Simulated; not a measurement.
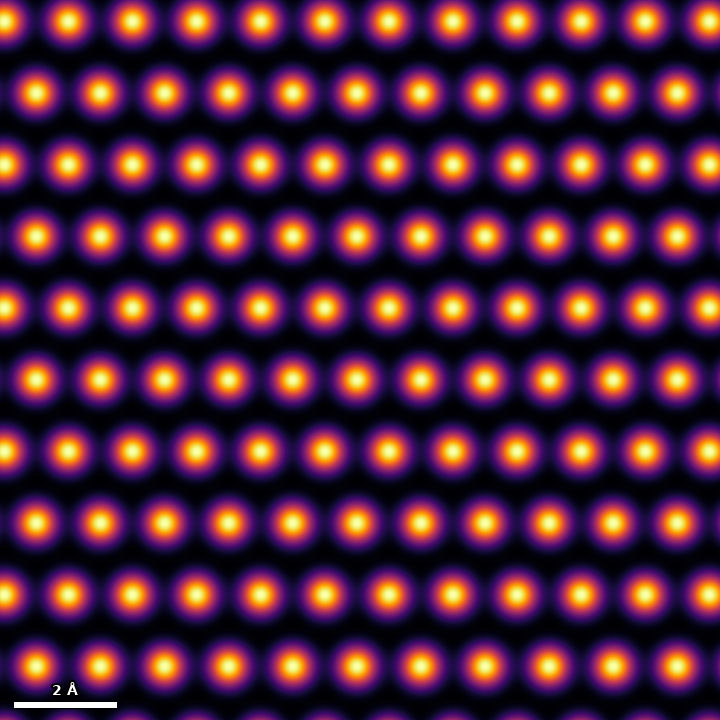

Dark-field STEM-like image of Ni (Im-3m, No. 229). The image is simulated as a sum over atoms of Z^1.8, blurred by a 0.64 Å probe (no channelling). Model: the input geometry of a calculation; the starting structure was generated, so it need not be a known form of this composition.

```yaml
crystal:
  lattice:
    - [2.78698, 0.00000, 0.00000]
    - [0.00000, 2.78698, 0.00000]
    - [0.00000, 0.00000, 2.78698]
  atoms:
    - { symbol: Ni, position: [0.00000, 0.00000, 0.00000] }
    - { symbol: Ni, position: [0.50000, 0.50000, 0.50000] }
```

Along which zone axis is the crystal seen: [001], [111], [210] or [110]? (Directions equivalent by symmetry count as one.)

Answer. [210]. The projected cells are 1.97 × 1.97 Å, 90° for [001]; 2.28 × 2.28 Å, 120° for [111]; 1.25 × 1.53 Å, 114° for [210]; 1.39 × 1.97 Å, 90° for [110], and the image repeats as the [210] one does.

The HSE06 single point behind this took 80 s (wall time) on 4 threads (processor not recorded). The program was a development build.
